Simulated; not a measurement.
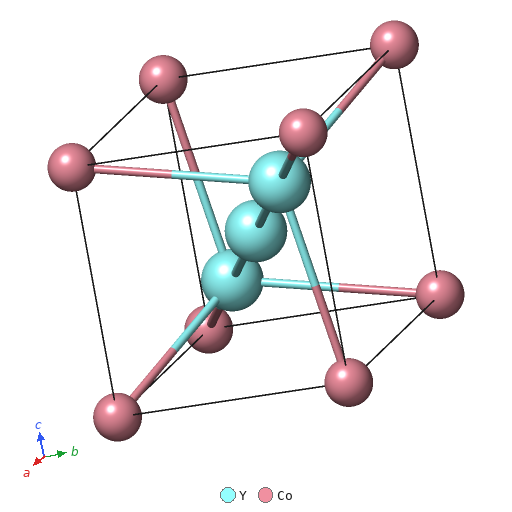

System: Y₃Co, space group Fm-3m (No. 225) (cell built by us, not taken from a database). The picture shows the cell.

The given structure:
```yaml
crystal:
  lattice:
    - [0.00000, 3.68488, 3.68488]
    - [3.68488, 0.00000, 3.68488]
    - [3.68488, 3.68488, 0.00000]
  atoms:
    - { symbol: Y, position: [0.25000, 0.25000, 0.25000] }
    - { symbol: Y, position: [0.75000, 0.75000, 0.75000] }
    - { symbol: Y, position: [0.50000, 0.50000, 0.50000] }
    - { symbol: Co, position: [0.00000, 0.00000, 0.00000] }
```

Computed with an electronic-structure code: several magnetic starts of one crystal ranked with cell and atoms relaxed in each order, signs over the magnetic atoms (u up, d down), a propagation vector with a half doubling the cell with reversed moments; plane-wave DFT of a periodic cell. Level: PBE.

- cell charge: 0 e
- exact exchange fraction: 0
- potentials: PAW default
- wave cutoff: 420 eV
- k mesh: 10x10x10
- occupation rule: Gaussian
- occupation width: 0.1 eV

The k mesh is that of the cell as given; doubled cells use half as many points along the doubled vectors; key: 1 = non-magnetic; 2 = ferromagnetic; 3 = antiferromagnetic doubled q=(0 0 1/2).

Describe the result: the energy above the lowest of each magnetic start.

Among these starts the lowest is no. 3; the next, no. 2, is 4.2 meV/atom higher.

```csv
magnetic start,energy above the lowest (meV/atom),largest site moment (μB),final order
no. 1,15.2,0.000,non-magnetic
no. 2,4.2,1.194,ferromagnetic
no. 3,0.0,1.341,antiferromagnetic
```

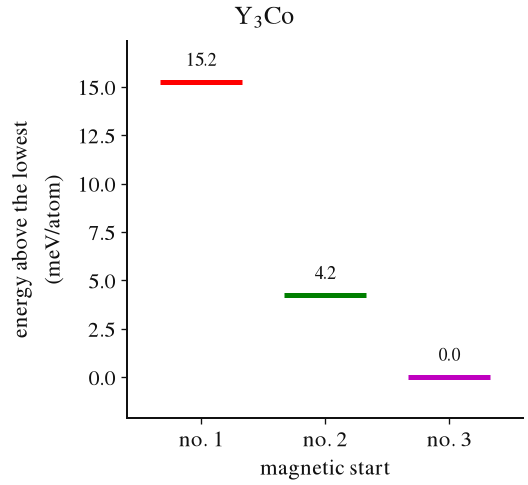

Cost: 3 timed runs behind this (PBE cell relaxation; inputs of 4 to 8 atoms) needed 57 s to 8.4 min of wall time each, on one thread of Intel Xeon at 2.5 GHz (Skylake/Cascade Lake). Launch command: `dft run input.yaml --threads 1 --pin off --max-ram 2560MiB --backend cpu --events-out ev --progress --plain --runs-dir out`. The hosts were shared, and the program was a development build.
